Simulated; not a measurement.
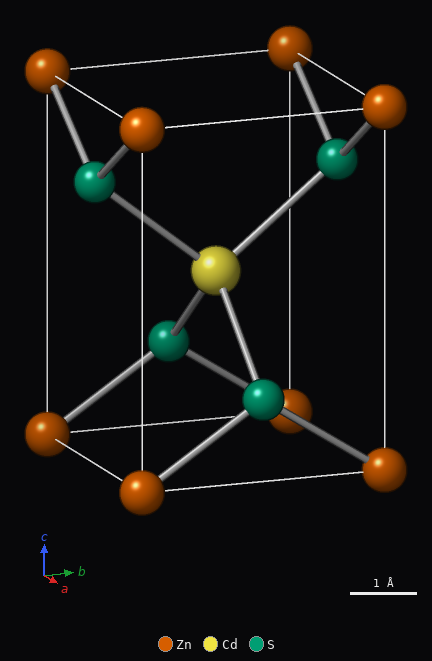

Normal modes of crystalline ZnCdS₂ (a generated structure), space group P-4m2 (No. 115), at the zone centre. The picture is a ball-and-stick view of the cell of the calculation, seen slightly off an axis.

Method: DFT PBE, scalar-relativistic, plane waves, PAW.

Input
```yaml
crystal:
  lattice:
    - [3.9964569128, 0.0, 0.0]
    - [0.0, 3.9964569128, 0.0]
    - [0.0, 0.0, 5.7443837469]
  atoms:
    - { symbol: Zn, position: [0.0, 0.0, 0.0] }
    - { symbol: Cd, position: [0.5, 0.5, 0.5] }
    - { symbol: S, position: [0.0, 0.5, 0.2248601817] }
    - { symbol: S, position: [0.5, 0.0, 0.7751398183] }
basis:
  ecutwfc: 420
kpoints:
  mp_grid: { grid: [8, 8, 6] }
hamiltonian:
  xc: pbe
scf:
  occupations: { method: fixed }
output:
  eigenvalues: true
phonons:
  method: dfpt
  dielectric: true
  rigid_motions: translations
  eigenvectors: true
  qmesh: [2, 2, 1]
  temperatures: { t_max: 1000, t_step: 100 }
  qpath:
    path:
      - [[0.0, 0.0, 0.0], [0.0, 0.5, 0.0], [0.5, 0.5, 0.0], [0.0, 0.0, 0.0], [0.0, 0.0, 0.5], [0.0, 0.5, 0.5], [0.5, 0.5, 0.5], [0.0, 0.0, 0.5]]
      - [[0.0, 0.5, 0.0], [0.0, 0.5, 0.5]]
      - [[0.5, 0.5, 0.0], [0.5, 0.5, 0.5]]
    npoints: 8
```

Launched with:
```bash
dft run input.yaml --threads 1 --pin off --max-ram 2560MiB --backend cpu --events-out ev --progress --plain --runs-dir out
```

Frequencies are those without the non-analytic (LO–TO) term.

Give the spectrum at this point.

Answer. The calculation's cell holds 4 atoms, so there are 9 optical modes, in 6 levels. The optical modes span 3E + 2B₂ + A₁. No level is unstable.

```csv
level,symmetry,frequency (cm⁻¹),activity
1,E,69,infrared- and Raman-active
2,B₂,172,infrared- and Raman-active
3,E,232,infrared- and Raman-active
4,B₂,242,infrared- and Raman-active
5,E,271,infrared- and Raman-active
6,A₁,291,Raman-active
```

The displacement patterns (one member of each degenerate set):

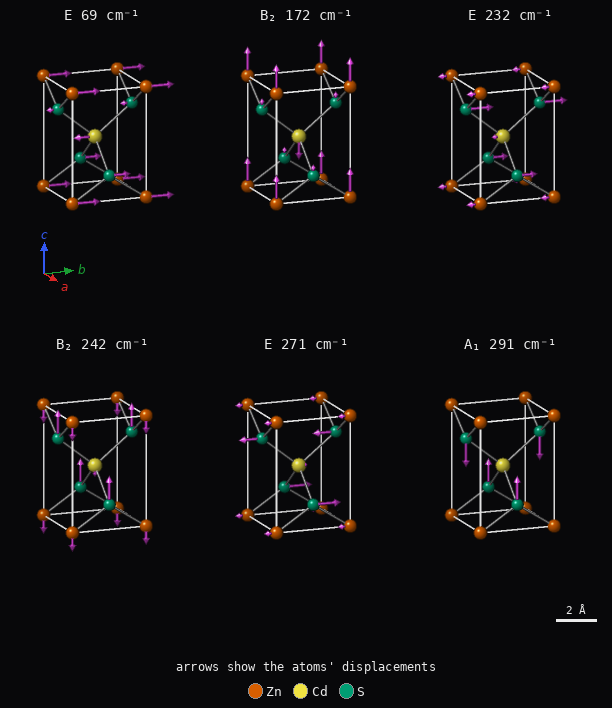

Time and hardware: the PBE phonon run behind this took 11 min of wall time on one thread of Intel Xeon Platinum 8488C (Sapphire Rapids), with a peak memory of 2 GiB. The host was shared, so the time is rough. The program was a development build.
